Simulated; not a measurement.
Input of the run:

```
crystal:
  lattice:
    - [4.23342081, 2.1167104, 2.1167104]
    - [2.1167104, 4.23342081, 2.1167104]
    - [2.1167104, 2.1167104, 4.23342081]
  atoms:
    - { symbol: Fe, position: [0.0, 0.0, 0.0], spin: 5.0 }
    - { symbol: Fe, position: [0.5, 0.5, 0.5], spin: -5.0 }
    - { symbol: "N", position: [0.25, 0.25, 0.25] }
    - { symbol: "N", position: [0.75, 0.75, 0.75] }
kpoints:
  mp_grid: { grid: [7, 7, 7], shift: [0, 0, 0] }
  band_path:
    path:
      - [0.0, 0.0, 0.0]
      - [0.5, 1.0, 0.5]
      - [0.875, 1.25, 0.875]
      - [1.125, 1.125, 0.75]
      - [0.0, 0.0, 0.0]
      - [1.0, 1.0, 1.0]
      - [1.0, 1.25, 0.75]
      - [0.5, 1.0, 0.5]
    npoints: 8
magnetization:
  spin_polarized: true
scf:
  occupations: { method: fermi_dirac }
  lower_state_search: "off"
  max_iter: 200
hamiltonian:
  pseudopotentials: { kind: paw }
  xc: pbe
  hubbard:
    projectors: all-electron-ortho-atomic
    sites: [{ species: Fe, l: d, u_eff: 4.74 }]
basis:
  ecutwfc: 420
  fft_grid_basis: typed
output:
  forces: true
  stress: true
  eigenvalues: true
  bader: true
  populations: true
  elf: true
  write_potential: true
  volumetric_format: npy
  dos:
    e_range: [-12, 8]
    de: 0.05
    projected: { site_lists: { Fe: [Fe], "N": ["N"] } }
checkpoint:
  read: saved_state
```

What does the calculation give for the electronic structure? The path is Γ–X–U–K–Γ–L–W–X.

The bands leave a gap. The gap along this path is 0.53 eV and indirect, from the valence-band top between Γ and L to the conduction-band bottom at X; the smallest direct gap is 0.82 eV, between Γ and L. The top valence band spans 2.0 eV and the lowest conduction band 0.7 eV. The direct gaps are 2.00 eV at Γ, 2.00 eV at L and 1.54 eV at K.

Gaps of Fe, Co and Ni magnets come out somewhat low on these PAW datasets. The structure was built from a prototype or by substitution, so it need not be a known phase. The cell is at 13 GPa in this functional.

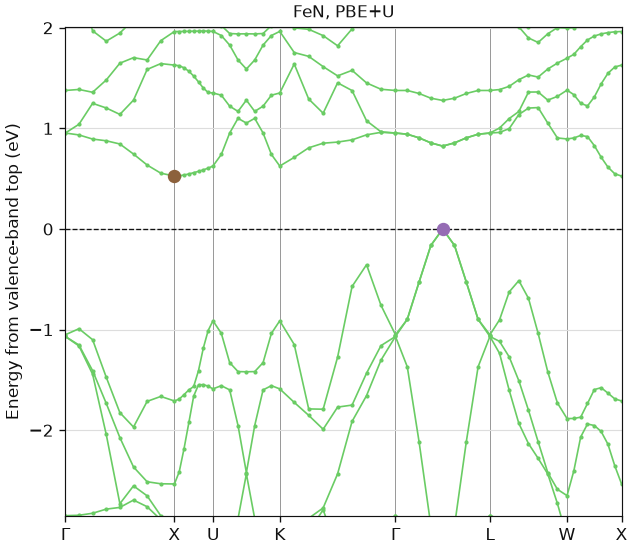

Band structure. Energies are counted from the top of the valence band. The path runs straight from each named point to the next.

Cost: the run behind this (4 atoms in its input) took 53 s on one thread (processor not recorded). The program was a development build.
